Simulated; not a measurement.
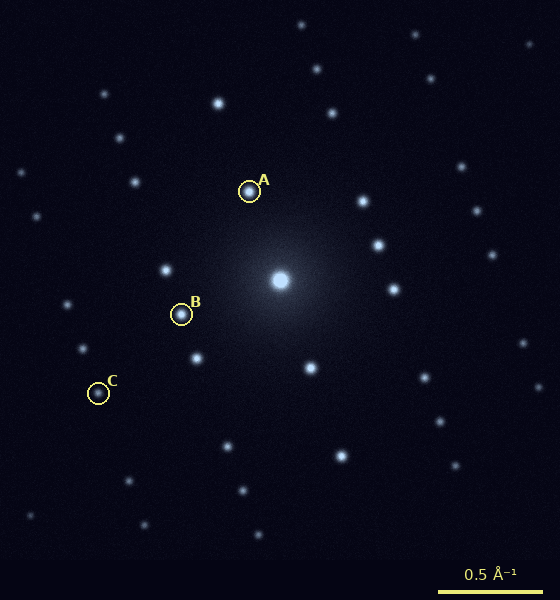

Kinematic zone-axis pattern, calculated for 120 keV electrons with B = 0.8 Å². The zone axis points towards the electron source and the pattern is seen from the source side.

Crystal: Mn, space group Pm-3n (No. 223), a = 4.442 Å. Structure: the geometry relaxed with DFT, revPBE, plane waves (420 eV) with PAW, scalar-relativistic; the starting structure was generated, so it need not be a known form of this composition.

Spot A is indexed 0 0 -2 and spot B -1 2 0.

### Index the other marked spot.

C = −(1/2)A + 2B = -2 4 1 (d = 0.969 Å).

### Which zone axis is this?

The cross product of A and B is parallel to [210]; every spot obeys hu + kv + lw = 0.

### What are the spacings of A and B and the angle between them?

d(A) = 2.221 Å, d(B) = 1.986 Å, and the angle is 90.0°.

Run time: the revPBE relaxation behind this (8 atoms in its input) needed 9.3 s (wall time) on 4 threads of Arm Neoverse V2, with a peak memory of 0.51 GiB. The host was shared, so the time is rough. The program was a development build.
